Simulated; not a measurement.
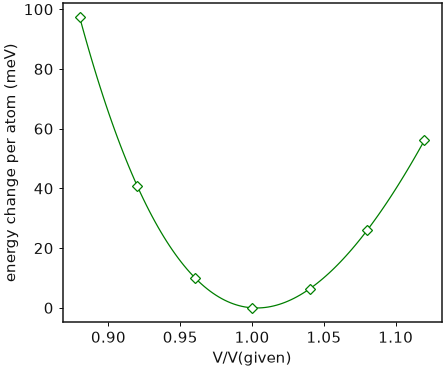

The plot gives the computed energy change per atom against V/V(given) for Si, space group Pm-3m (No. 221).

Cell as given: a = 2.542 Å, b = 2.542 Å, c = 2.542 Å, α = 90.00°, β = 90.00°, γ = 90.00°; 1 atom.

Calculation: plane-wave DFT, scalar-relativistic PAW made under PBE with cores redone for the functional, no dispersion; the given relaxed cell is scaled uniformly, energy at zero smearing counts from the unscaled cell, pressure at the given Fermi-Dirac smearing is positive in compression. Level: RPBE, no spin polarisation.

| setting | value |
| --- | --- |
| wave cutoff | 420 eV |
| smearing width | 0.1 eV |
| k mesh | 14×14×14 |

V(given) is 16.42 Å³/atom.

Give the fitted equation-of-state parameters.

Answer. A third-order Birch–Murnaghan fit gives V0 = 16.47 Å³/atom, B0 = 98.6 GPa and B′ = 4.5.

The computed values:

| V/V(given) | energy change per atom (meV) |
| --- | --- |
| 0.88 | 97.27 |
| 0.92 | 40.94 |
| 0.96 | 10.17 |
| 1.00 | 0.00 |
| 1.04 | 6.37 |
| 1.08 | 25.96 |
| 1.12 | 56.10 |

Cost: 7 timed runs behind this (RPBE equation of state) needed 0.51 to 0.78 s of wall time each (median 0.54 s), on 2 threads (processor not recorded). The program was a development build.
